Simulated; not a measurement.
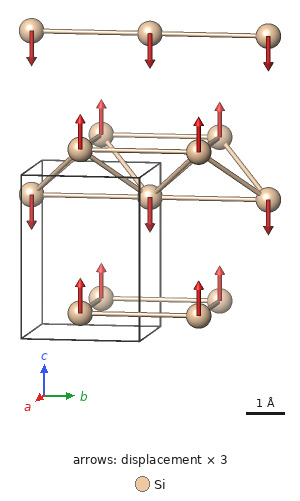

A relaxation of solid Si (a generated structure, set up in P4/nmm) (coarse preliminary run). The starting structure is drawn; red arrows show the displacements (the part carried along by the change of the cell is left out), magnified 3 times.

The picture is a ball-and-stick view of the cell of the calculation, repeated 1 × 2 × 2 with one cell outlined, seen slightly off an axis.

Method: DFT PBE, scalar-relativistic, plane waves, PAW. (plane-wave cutoff 420 eV; k-point mesh 6 × 6 × 4; occupations gaussian; smearing width 0.1 eV; no spin polarisation; cell and atoms relaxed; force threshold 0.04 eV/Å; at most 70 steps)

What happened in the run?

Answer. Over 7 accepted moves (9 points after the start) the energy falls by 426 meV per atom. The largest force component goes from 0.13 to 0.00065 eV/Å. The pressure goes from −9.70 to 0.12 GPa. The line search rejected the trial step at point 6 of the run, counted from 0. At 1 point the geometry stayed and the basis and grid were re-selected for the new cell (energy shift of 0.2 meV per atom at most each time). The largest moves relative to the cell, 0.32 Å, are those of Si atoms. The volume changes by −35.0 %, with a = b 3.180 → 2.782 Å (−12.5 %), c 4.366 → 3.710 Å (−15.0 %). Among the contacts that change: Si–Si 3.693 → 2.704 Å, Si–Si 3.180 → 2.782 Å, Si–Si 2.668 → 2.704 Å. Bond angles that change, for instance: Si–Si–Si 114.9° → 93.4°, Si–Si–Si 73.2° → 61.9°. The space group (tolerance 0.01 Å) goes from P4/nmm (No. 129) to I4/mmm (No. 139). Cost: 6.7 s on 1 thread of Arm Neoverse V2 (shared host), peak memory 0.28 GiB.
